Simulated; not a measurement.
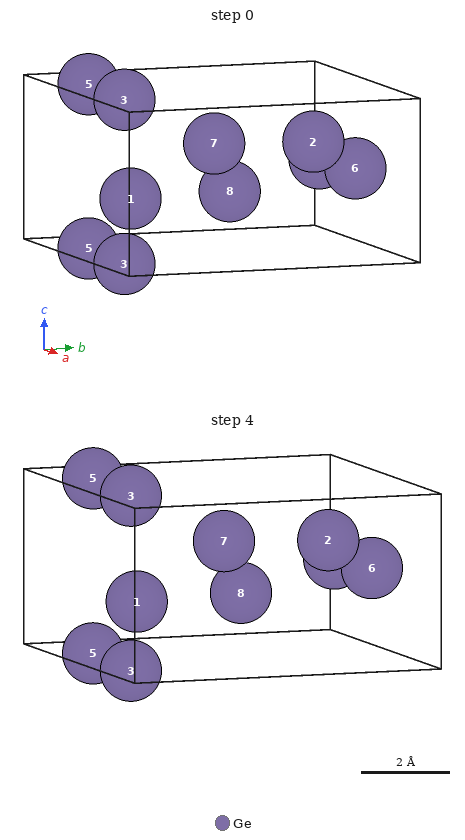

The structure of solid Ge (a generated structure, set up in P4_322) (coarse preliminary run) before (top) and after (bottom) a relaxation, at one scale.

The picture is a spheres-only view of the cell of the calculation, seen slightly off an axis.

All numbers below come from DFT PBE, scalar-relativistic, plane waves, PAW. (plane-wave cutoff 420 eV; k-point mesh 4 × 4 × 4; occupations gaussian; smearing width 0.1 eV; no spin polarisation; cell and atoms relaxed; force threshold 0.04 eV/Å; at most 70 steps)

**Describe what moved and what it gained.**

The largest moves relative to the cell, 0.030 Å, are those of Ge atoms. The drawn cell changes as follows: a = b 7.058 → 7.433 Å (+5.3 %), c 3.774 → 4.024 Å (+6.6 %); the volume changes by +18.3 %. Among the contacts that change: Ge–Ge 2.434 → 2.635 Å, Ge–Ge 2.334 → 2.494 Å, Ge–Ge 2.406 → 2.530 Å, Ge–Ge 2.425 → 2.517 Å. The space group stays P4_322 (No. 95). Over 3 accepted moves (4 points after the start) the energy falls by 1.188 eV per cell of the calculation. Largest force component: 1 eV/Å at the start, 0.027 eV/Å at the end. Pressure: 11.93 GPa at the start and 0.12 GPa at the end. At 1 point the geometry stayed and the basis and grid were re-selected for the new cell (energy shift of 12.7 meV per cell of the calculation at most each time).

Limits of the set-up: the k-point mesh may be coarse for a cell with partly filled bands.

Cost: the PBE cell relaxation behind this (8 atoms in its input) took 2.6 min (wall time) on one thread of Arm Neoverse V1, with a peak memory of 0.5 GiB. Command: `dft run input.yaml --threads 1 --pin off --max-ram 2560MiB --backend cpu --events-out ev --progress --plain --runs-dir out`. The host was shared, and the program was a development build.
